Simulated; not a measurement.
**Geometry relaxation of LaCoO3 (part 1 of 2)**

LaCoO3 (Pm-3m, 5 atoms in the cell), computed with DFT, PBE, plane waves, PAW, Ueff = 3.32 eV on Co d, no spin polarisation.

The structure was built on a prototype by a generator; it need not be a known phase.

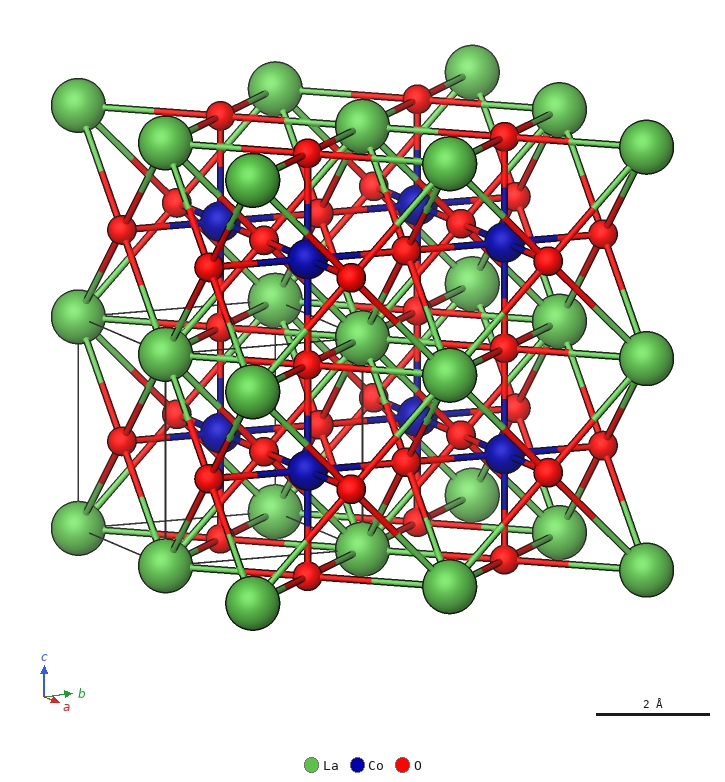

Figure 1. The structure as given in the input (ball-and-stick view of the cell of the calculation, repeated 2 × 2 × 2, seen slightly off an axis). An atom can appear more than once, as a periodic image.

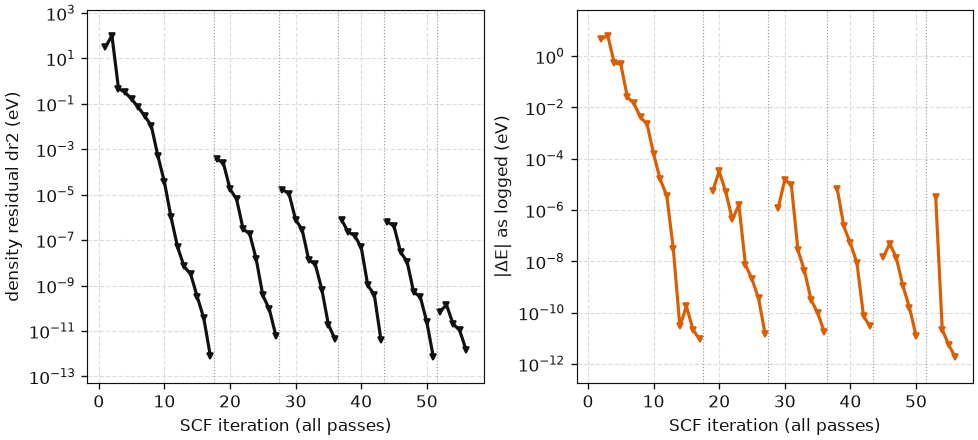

Figure 2. Convergence of the self-consistent field: density residual dr2 and size of the energy change against the SCF iteration. The dotted lines part the SCF passes of the relaxation: geometry steps, rejected trials and re-solves on a re-selected basis. The 6 passes take 5 to 17 iterations each, 56 in all.

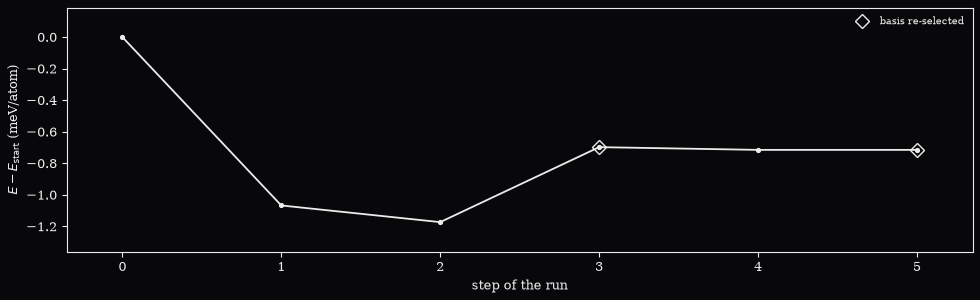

Figure 3. Progress of the relaxation, step by step (the first geometry is step 0 here and step 1 in the log). The atoms keep their places relative to the cell (all moves are under 0.005 Å). Over 3 geometry steps the energy falls by 0.7 meV per atom. All forces vanish by symmetry, so only the cell relaxes. The pressure goes from −1.96 to 0.00 GPa. The basis was re-selected once at an unchanged geometry, which shifts the energy a little without any move. The energy change given includes the shifts at the re-selections in mid-walk, which come without any move. A last SCF at the same geometry on a re-selected plane-wave basis shifts the energy by next to nothing (0.0 meV per atom).

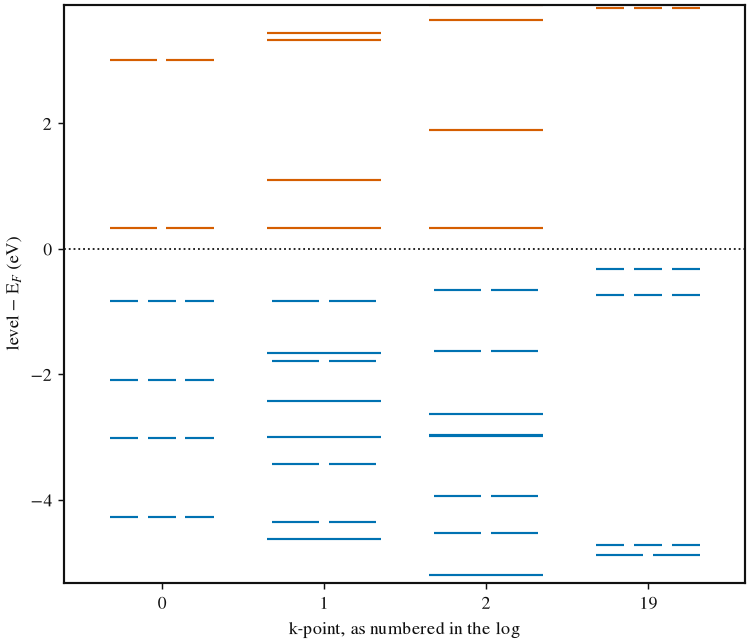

Figure 4. Kohn–Sham levels near the Fermi level (dotted) at the few k-points that the log prints; levels within 0.02 eV of each other stand side by side. Among these points the highest filled and lowest empty levels are 0.65 eV apart, which is the gap on the mesh.

The input and output of the run follow.

The input:
```yaml
crystal:
  lattice:
    - [3.83269186, 0.0, 0.0]
    - [0.0, 3.83269186, 0.0]
    - [0.0, 0.0, 3.83269186]
  atoms:
    - { symbol: La, position: [0.0, 0.0, 0.0] }
    - { symbol: Co, position: [0.5, 0.5, 0.5] }
    - { symbol: O, position: [0.0, 0.5, 0.5] }
    - { symbol: O, position: [0.5, 0.5, 0.0] }
    - { symbol: O, position: [0.5, 0.0, 0.5] }
basis:
  ecutwfc: 420
kpoints:
  mp_grid: { grid: [6, 6, 6] }
hamiltonian:
  xc: pbe
  hubbard: { sites: [{ species: Co, l: d, u_eff: 3.32 }] }
scf:
  occupations: { method: gaussian, width: 0.02 }
  convergence: { dr2_threshold: 1.0e-11 }
output:
  forces: true
  eigenvalues: true
  stress: true
relax:
  adjacent_minimum: "off"
  f_tol: 0.005
  max_steps: 80
  cell: { stress_tol: 0.05 }
```

Run as:
```bash
dft run input.yaml --threads 8 --pin off --max-ram 14336MiB --backend cpu --events-out ev --progress --plain --runs-dir out
```

The program's output:
```
La: projections on atomic orbitals take those of the free atom [Kr 4d10] 4f0 5s2 5p6 5d1 6s2, of charge +0.00 (hamiltonian.pseudopotentials.projection_atoms); the dataset's partial waves leave at most 1.9e-5 of an orbital's norm unspanned inside its sphere
Co: projections on atomic orbitals take those of the free atom [Ne] 3s2 3p6 3d7 4s2, of charge +0.00 (hamiltonian.pseudopotentials.projection_atoms); the dataset's partial waves leave at most 1.4e-6 of an orbital's norm unspanned inside its sphere
O: projections on atomic orbitals take those of the free atom [He] 2s2 2p4, of charge +0.00 (hamiltonian.pseudopotentials.projection_atoms); the dataset's partial waves leave at most 1.9e-8 of an orbital's norm unspanned inside its sphere
Engine: dft, x86_64-unknown-linux-gnu
Pseudopotentials: kind: paw
Pseudopotential: La, paw, valence charge 11, recommended cutoff 420 eV (normal), La.paw
Pseudopotential: Co, paw, valence charge 17, recommended cutoff 420 eV (normal), Co.paw
Pseudopotential: O, paw, valence charge 6, recommended cutoff 420 eV (normal), O.paw
Functional definition: PBE
  parameter kappa = 0.804
  parameter beta = 0.06672455060314922
  exchange = pbe_x(kappa = kappa, mu = beta*pi^2/3)
  correlation = pbe_c(beta = beta)
Crystal: 5 atoms, lattice volume = 56.300 Å³
Basis set: ecut = 420 eV, 1141 PW (Γ), exchange–correlation on 54×54×54 points (8 copies of the dense FFT grid, shifted against one another)
Bands: 28, of which v1, the nominal top of the filled ones, is band 23 counted from 1 (22 counted from 0)
Symmetry: 48 space group operations
Space group: Pm-3m (ITA 221), of the structure as read, at distance tolerance 3.8e-5 Å
k-points: 20 of 216
Non-local potential: La, projectors of the file, l = 0: 3, l = 1: 2, l = 2: 2, l = 3: 3
Non-local potential: Co, projectors of the file, l = 0: 3, l = 1: 2, l = 2: 3, l = 3: 1
Non-local potential: O, projectors of the file, l = 0: 2, l = 1: 2, l = 2: 1
PAW form: soft (Blöchl's): semilocal exchange-correlation on the pseudo side does not see the compensation charge
PAW one-centre angular grid: La, 590 points (default); XC on 64 Gauss nodes
PAW one-centre angular grid: Co, 590 points (default); XC on 64 Gauss nodes
PAW one-centre angular grid: O, 110 points (default); XC on 64 Gauss nodes
Initial density: superposition of atomic densities (chi_scale 0.1, normalization cell, long waves kept (reshape's long-wave potential 0.00 eV rms))
Initial wavefunctions: pseudopotential atomic-orbital guess
Functional: x = pbe(κ = 0.804, μ = 0.2195149727645171), c = pbe(β = 0.06672455060314922)
SCF iter   1: F=—  HF=-13080.978603 eV  |F-HF|=—  |Δ(HF+E_count)|=         —  Δρ=2.67e-1  dr2=3.12e1  ethr=3.10e-3  ⟨swp⟩=3.8  Hψ=2143  notcnv=0
preconditioner: auto → Kerker (q_TF=auto, 2.638 Å⁻¹)  [metal: Δε(μ)=0.011 eV  Ē_g=9.411 eV  σ=0.020 eV  W_gap=0.31  n_scr=18 (ndim 8)  ℏωp=29.7 eV  f_vac=0.000  D(μ)=8.01/eV (n_scr^D=122)]
SCF iter   2: F=—  HF=-13085.532779 eV  |F-HF|=—  |Δ(HF+E_count)|=    4.55e0  Δρ=4.87e-1  dr2=1.01e2  ethr=3.10e-3  ⟨swp⟩=4.5  Hψ=2166  notcnv=0  defer=12  recentre
SCF iter   3: F=—  HF=-13079.222987 eV  |F-HF|=—  |Δ(HF+E_count)|=    6.31e0  Δρ=6.28e-2  dr2=4.72e-1  ethr=3.10e-3  ⟨swp⟩=3.7  Hψ=1471  notcnv=0  defer=5
SCF iter   4: F=—  HF=-13079.773303 eV  |F-HF|=—  |Δ(HF+E_count)|=   5.50e-1  Δρ=4.84e-2  dr2=3.23e-1  ethr=1.03e-3  ⟨swp⟩=2.2  Hψ=807  notcnv=0  defer=17
SCF iter   5: F=—  HF=-13080.248508 eV  |F-HF|=—  |Δ(HF+E_count)|=   4.75e-1  Δρ=2.05e-2  dr2=1.61e-1  ethr=7.03e-4  ⟨swp⟩=4.5  Hψ=1354  notcnv=0  defer=16
SCF iter   6: F=—  HF=-13080.273851 eV  |F-HF|=—  |Δ(HF+E_count)|=   2.53e-2  Δρ=8.69e-3  dr2=7.18e-2  ethr=3.49e-4  ⟨swp⟩=2.5  Hψ=775  notcnv=0  defer=15
SCF iter   7: F=—  HF=-13080.259486 eV  |F-HF|=—  |Δ(HF+E_count)|=   1.44e-2  Δρ=6.37e-3  dr2=2.91e-2  ethr=1.56e-4  ⟨swp⟩=2.9  Hψ=849  notcnv=0  defer=19
SCF iter   8: F=—  HF=-13080.255383 eV  |F-HF|=—  |Δ(HF+E_count)|=   4.10e-3  Δρ=4.42e-3  dr2=1.09e-2  ethr=6.33e-5  ⟨swp⟩=3.2  Hψ=847  notcnv=0  defer=19
SCF iter   9: F=—  HF=-13080.253113 eV  |F-HF|=—  |Δ(HF+E_count)|=   2.27e-3  Δρ=7.88e-4  dr2=5.19e-4  ethr=2.38e-5  ⟨swp⟩=3.2  Hψ=1047  notcnv=0  defer=20
SCF iter  10: F=—  HF=-13080.252961 eV  |F-HF|=—  |Δ(HF+E_count)|=   1.52e-4  Δρ=3.28e-4  dr2=3.62e-5  ethr=1.13e-6  ⟨swp⟩=2.3  Hψ=1061  notcnv=0  defer=20
SCF iter  11: F=—  HF=-13080.252945 eV  |F-HF|=—  |Δ(HF+E_count)|=   1.58e-5  Δρ=4.84e-5  dr2=1.06e-6  ethr=7.88e-8  ⟨swp⟩=2.1  Hψ=800  notcnv=0  defer=20
SCF iter  12: F=—  HF=-13080.252949 eV  |F-HF|=—  |Δ(HF+E_count)|=   3.67e-6  Δρ=1.08e-5  dr2=5.07e-8  ethr=2.31e-9  ⟨swp⟩=2.0  Hψ=970  notcnv=0  defer=20
SCF iter  13: F=—  HF=-13080.252949 eV  |F-HF|=—  |Δ(HF+E_count)|=   3.13e-8  Δρ=3.68e-6  dr2=6.94e-9  ethr=1.10e-10  ⟨swp⟩=2.0  Hψ=950  notcnv=0  defer=20
SCF iter  14: F=—  HF=-13080.252949 eV  |F-HF|=—  |Δ(HF+E_count)|=  2.91e-11  Δρ=2.68e-6  dr2=3.20e-9  ethr=1.51e-11  ⟨swp⟩=2.1  Hψ=920  notcnv=0  defer=20
SCF iter  15: F=—  HF=-13080.252949 eV  |F-HF|=—  |Δ(HF+E_count)|=  1.78e-10  Δρ=9.91e-7  dr2=3.25e-10  ethr=6.95e-12  ⟨swp⟩=2.0  Hψ=806  notcnv=0  defer=20
SCF iter  16: F=—  HF=-13080.252949 eV  |F-HF|=—  |Δ(HF+E_count)|=  2.18e-11  Δρ=3.46e-7  dr2=3.68e-11  ethr=1.00e-12  ⟨swp⟩=2.3  Hψ=872  notcnv=0  defer=20
SCF iter  17: F=-13080.252949 eV  HF=-13080.252949 eV  |F-HF|=3.64e-12  |Δ(HF+E_count)|=  9.09e-12  Δρ=4.42e-8  dr2=8.03e-13  ethr=1.00e-12  ⟨swp⟩=11.2  Hψ=3129  notcnv=0
SCF 1 converged in 17 iterations: F = -13080.252949 eV  dr2 = 8.03e-13
  greatest PAW one-centre occupation: 1.000 electrons in one spin orbital (limit 2), on the Co atom at site 1 (counted from 0), in its partial waves of l = 0
relax step   1: F+E_penalty+E_count = -13080.25294897 eV  Δ(F+E_penalty+E_count) = +0.000e0 eV  max|allowed force component| = 2.787e-29 eV/Å  Δτ_max = 0.0000 Å  P = -1.958 GPa  Ω = 56.300 Å³  (17 SCF iters, accepted)
Crystal: 5 atoms, lattice volume = 55.841 Å³
Basis set: ecut = 420 eV, 1045 PW (Γ), exchange–correlation on 54×54×54 points (8 copies of the dense FFT grid, shifted against one another)
Initial density: handed on by an earlier stage of this run
Initial wavefunctions: those handed on with the density
iter 1 solved again at ethr=7.55e-7 eV; its pass at ethr=3.10e-3 eV (dr2=3.47e-4 eV) is discarded
SCF iter   1: F=—  HF=-13080.258316 eV  |F-HF|=—  |Δ(HF+E_count)|=         —  Δρ=1.08e-3  dr2=3.71e-4  ethr=7.55e-7  ⟨swp⟩=2.9  Hψ=3406  notcnv=0
preconditioner: auto → Resta (q_TF=auto, 2.642 Å⁻¹)  ε∞=9.1  [insulator: Δε(μ)=0.655 eV  Ē_g=10.493 eV  σ=0.020 eV  W_gap=1.00  n_scr=18 (ndim 8)  ℏωp=29.8 eV  f_vac=0.000  D(μ)=0.00/eV (n_scr^D=0)  ε∞_Penn≈9.1]
SCF iter   2: F=—  HF=-13080.258310 eV  |F-HF|=—  |Δ(HF+E_count)|=   5.48e-6  Δρ=8.11e-4  dr2=2.40e-4  ethr=7.55e-7  ⟨swp⟩=2.0  Hψ=932  notcnv=0
SCF iter   3: F=—  HF=-13080.258278 eV  |F-HF|=—  |Δ(HF+E_count)|=   3.25e-5  Δρ=2.61e-4  dr2=1.78e-5  ethr=5.22e-7  ⟨swp⟩=2.2  Hψ=830  notcnv=0
SCF iter   4: F=—  HF=-13080.258283 eV  |F-HF|=—  |Δ(HF+E_count)|=   4.96e-6  Δρ=1.30e-4  dr2=6.39e-6  ethr=3.87e-8  ⟨swp⟩=2.0  Hψ=977  notcnv=0
SCF iter   5: F=—  HF=-13080.258282 eV  |F-HF|=—  |Δ(HF+E_count)|=   4.29e-7  Δρ=2.78e-5  dr2=3.09e-7  ethr=1.39e-8  ⟨swp⟩=2.1  Hψ=781  notcnv=0
SCF iter   6: F=—  HF=-13080.258284 eV  |F-HF|=—  |Δ(HF+E_count)|=   1.58e-6  Δρ=2.41e-5  dr2=1.88e-7  ethr=6.73e-10  ⟨swp⟩=2.0  Hψ=994  notcnv=0
SCF iter   7: F=—  HF=-13080.258284 eV  |F-HF|=—  |Δ(HF+E_count)|=   7.31e-9  Δρ=6.84e-6  dr2=1.44e-8  ethr=4.08e-10  ⟨swp⟩=1.4  Hψ=570  notcnv=0
SCF iter   8: F=—  HF=-13080.258284 eV  |F-HF|=—  |Δ(HF+E_count)|=   2.01e-9  Δρ=9.39e-7  dr2=3.73e-10  ethr=3.12e-11  ⟨swp⟩=2.0  Hψ=1004  notcnv=0
SCF iter   9: F=—  HF=-13080.258284 eV  |F-HF|=—  |Δ(HF+E_count)|=  3.58e-10  Δρ=5.39e-7  dr2=8.97e-11  ethr=1.00e-12  ⟨swp⟩=2.1  Hψ=942  notcnv=0
SCF iter  10: F=-13080.258284 eV  HF=-13080.258284 eV  |F-HF|=7.28e-12  |Δ(HF+E_count)|=  1.46e-11  Δρ=1.12e-7  dr2=6.09e-12  ethr=1.00e-12  ⟨swp⟩=5.1  Hψ=2855  notcnv=0
SCF 2 converged in 10 iterations: F = -13080.258284 eV  dr2 = 6.09e-12
relax step   2: F+E_penalty+E_count = -13080.25828381 eV  Δ(F+E_penalty+E_count) = -5.335e-3 eV  max|allowed force component| = 5.443e-29 eV/Å  Δτ_max = 0.0000 Å  P = -0.343 GPa  Ω = 55.841 Å³  energy of the carried Pulay correction = +2.020e-3 eV  (10 SCF iters, accepted)
Crystal: 5 atoms, lattice volume = 55.745 Å³
iter 1 solved again at ethr=3.46e-8 eV; its pass at ethr=3.10e-3 eV (dr2=1.59e-5 eV) is discarded
SCF iter   1: F=—  HF=-13080.258817 eV  |F-HF|=—  |Δ(HF+E_count)|=         —  Δρ=2.31e-4  dr2=1.69e-5  ethr=3.46e-8  ⟨swp⟩=2.8  Hψ=3361  notcnv=0
preconditioner: auto → Resta (q_TF=auto, 2.642 Å⁻¹)  ε∞=9.1  [insulator: Δε(μ)=0.648 eV  Ē_g=10.503 eV  σ=0.020 eV  W_gap=1.00  n_scr=18 (ndim 8)  ℏωp=29.8 eV  f_vac=0.000  D(μ)=0.00/eV (n_scr^D=0)  ε∞_Penn≈9.1]
SCF iter   2: F=—  HF=-13080.258818 eV  |F-HF|=—  |Δ(HF+E_count)|=   1.24e-6  Δρ=1.73e-4  dr2=1.09e-5  ethr=3.46e-8  ⟨swp⟩=2.1  Hψ=890  notcnv=0
SCF iter   3: F=—  HF=-13080.258803 eV  |F-HF|=—  |Δ(HF+E_count)|=   1.53e-5  Δρ=5.51e-5  dr2=7.95e-7  ethr=2.37e-8  ⟨swp⟩=2.2  Hψ=782  notcnv=0
SCF iter   4: F=—  HF=-13080.258812 eV  |F-HF|=—  |Δ(HF+E_count)|=   9.47e-6  Δρ=2.78e-5  dr2=2.92e-7  ethr=1.73e-9  ⟨swp⟩=2.0  Hψ=976  notcnv=0
SCF iter   5: F=—  HF=-13080.258812 eV  |F-HF|=—  |Δ(HF+E_count)|=   2.76e-8  Δρ=5.80e-6  dr2=1.34e-8  ethr=6.36e-10  ⟨swp⟩=2.1  Hψ=803  notcnv=0
SCF iter   6: F=—  HF=-13080.258812 eV  |F-HF|=—  |Δ(HF+E_count)|=   4.22e-9  Δρ=5.17e-6  dr2=8.63e-9  ethr=2.92e-11  ⟨swp⟩=2.0  Hψ=994  notcnv=0
SCF iter   7: F=—  HF=-13080.258812 eV  |F-HF|=—  |Δ(HF+E_count)|=  3.22e-10  Δρ=1.48e-6  dr2=6.65e-10  ethr=1.88e-11  ⟨swp⟩=1.4  Hψ=570  notcnv=0
SCF iter   8: F=—  HF=-13080.258812 eV  |F-HF|=—  |Δ(HF+E_count)|=  9.82e-11  Δρ=2.16e-7  dr2=1.91e-11  ethr=1.45e-12  ⟨swp⟩=2.0  Hψ=1008  notcnv=0
SCF iter   9: F=-13080.258812 eV  HF=-13080.258812 eV  |F-HF|=5.46e-12  |Δ(HF+E_count)|=  1.82e-11  Δρ=1.20e-7  dr2=4.43e-12  ethr=1.00e-12  ⟨swp⟩=6.4  Hψ=2484  notcnv=0
SCF 3 converged in 9 iterations: F = -13080.258812 eV  dr2 = 4.43e-12
```

Timing: the run behind this (5 atoms in its input) needed 2.9 s (wall time) on 8 threads of Intel Xeon 6975P-C (Granite Rapids), with a peak memory of 0.53 GiB. The host was shared, and the program was a development build.
